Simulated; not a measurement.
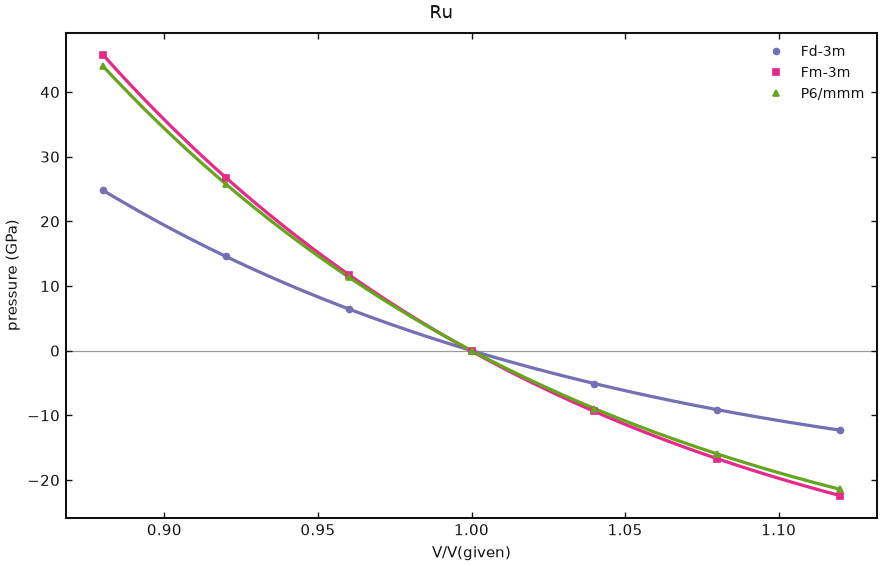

Plotted: pressure against V/V(given), with one curve for each structure, for Ru.

Calculation: plane-wave DFT, scalar-relativistic PAW made under PBE with cores redone for the functional, no dispersion; the given relaxed cell is scaled uniformly, energy at zero smearing counts from the unscaled cell, pressure at the given Fermi-Dirac smearing is positive in compression. Level: BLYP, no spin polarisation.

```csv
setting,value
wave cutoff,420 eV
smearing width,0.1 eV
```

Settings that differ: Fd-3m: k mesh 11×11×11; Fm-3m: k mesh 16×16×16; P6/mmm: k mesh 10×10×13; V(given) differs: Fd-3m 21.23 Å³/atom, Fm-3m 14.51 Å³/atom, P6/mmm 14.80 Å³/atom.

Give the values behind the plot as a table.

Fd-3m:
```
V/V(given)  pressure (GPa)
      0.88           24.80
      0.92           14.58
      0.96            6.46
      1.00            0.02
      1.04           -5.08
      1.08           -9.12
      1.12          -12.29
```

Fm-3m:
```
V/V(given)  pressure (GPa)
      0.88           45.76
      0.92           26.77
      0.96           11.77
      1.00           -0.07
      1.04           -9.39
      1.08          -16.70
      1.12          -22.41
```

P6/mmm:
```
V/V(given)  pressure (GPa)
      0.88           44.00
      0.92           25.77
      0.96           11.38
      1.00            0.01
      1.04           -8.94
      1.08          -15.96
      1.12          -21.44
```

Cost: 21 timed runs behind this (BLYP equation of state) needed 0.6 to 4.3 s of wall time each (median 1.2 s), on 2 threads of Intel Xeon 6975P-C (Granite Rapids) or Intel Xeon Platinum 8488C (Sapphire Rapids), where recorded. Launch command of the longest: `dft run input.yaml --threads 2 --pin off --max-ram 5120MiB --backend cpu --events-out ev --progress --plain --runs-dir out`. Some hosts were shared, and the program was a development build.
